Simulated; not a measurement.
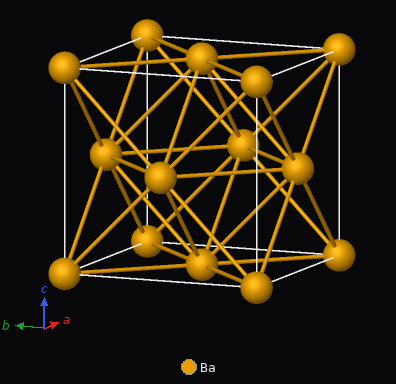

View from a general direction, drawn as a ball-and-stick model. The conventional unit cell is outlined; an atom on or near a face, edge or corner is repeated at each equivalent position.

Ba, space group Fm-3m (No. 225), a = 6.47 Å, b = 6.47 Å, c = 6.47 Å, α = 90.00°, β = 90.00°, γ = 90.00°.

Electronic-structure method: unnamed code, DFT r2SCAN, scalar-relativistic, plane waves, PAW. Parameters: plane waves up to 500 eV, k-points about 0.17 Å⁻¹ apart, Gaussian smearing of 0.05 eV, no spin polarisation.

How large a gap does the method give, if there is one?

Answer. A metal: bands cross the Fermi level.

What pressure does the calculation give for this cell?

Answer. The computed pressure is 0.0 GPa, close to zero.

Provenance: a structure type filled with this element by a generator (whether the element takes this form wasn't checked). Earlier steps of the study may have refined or changed the cell and positions. A calculation with the program used it as input.

Time and hardware: the r2SCAN single point behind this took 13 s of wall time on 4 threads of AMD EPYC (Zen 3), with a peak memory of 0.58 GiB. Command: `dft run input.yaml --threads 4 --pin off --max-ram 9216MiB --backend cpu --events-out ev --progress --plain --runs-dir out`. The host was shared, and the program was a development build.
